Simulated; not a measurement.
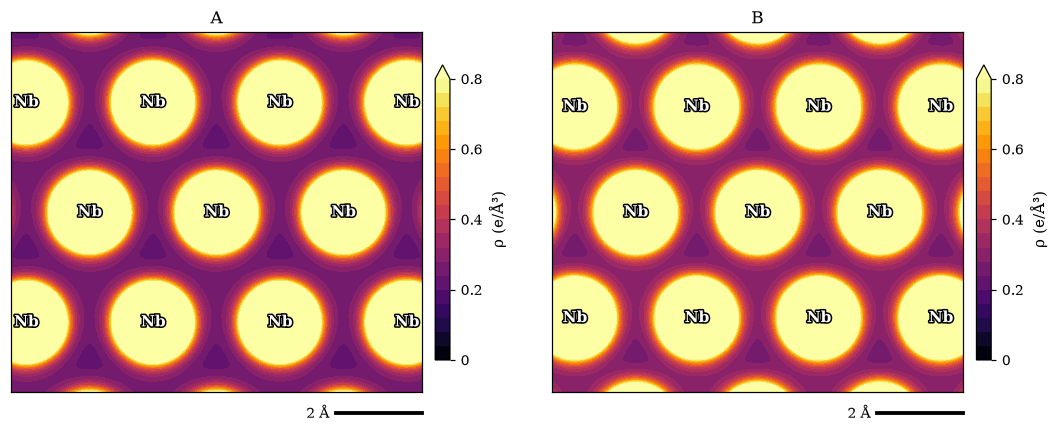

Nb. The valence pseudo-density of two cells that differ in size, on the (001) plane of each (indices in the axes of the calculation cell), at one length scale and on one colour scale; one has 17.9 and the other 20.2 Å³ an atom.

Computed with DFT, PBE, plane waves (420 eV) with PAW, scalar-relativistic.

The density is the valence pseudo-density of a PAW calculation; it isn't the true density close to the nuclei.

The larger cell:

```
Nb
1.0
     2.94533    0.00000    0.00000
    -1.47266    2.55073    0.00000
     0.00000    0.00000    5.37121
Nb
2
Cartesian
  0.0000 1.7005 1.3428
  1.4727 0.8502 4.0284
```

The smaller cell: a = 2.832 Å, b = 2.832 Å, c = 5.164 Å, α = 90.00°, β = 90.00°, γ = 120.00°.

Q: Which is the denser cell? Describe the effect of the change.

A: Panel B is the smaller cell, by 11 % in volume. From the larger cell to the smaller, the shortest Nb–Nb contact goes from 2.95 to 2.83 Å, and the density at its midpoint from 0.26 to 0.31 e/Å³; the pressure goes from −11 to 7 GPa.

Time and hardware: of two timed runs behind this (PBE equation of state; inputs of 2 atoms), the shorter took 3.3 s of wall time and the longer 5.1 s, on 2 threads of Intel Xeon 6975P-C (Granite Rapids). The hosts were shared, so the times are rough. The program was a development build.
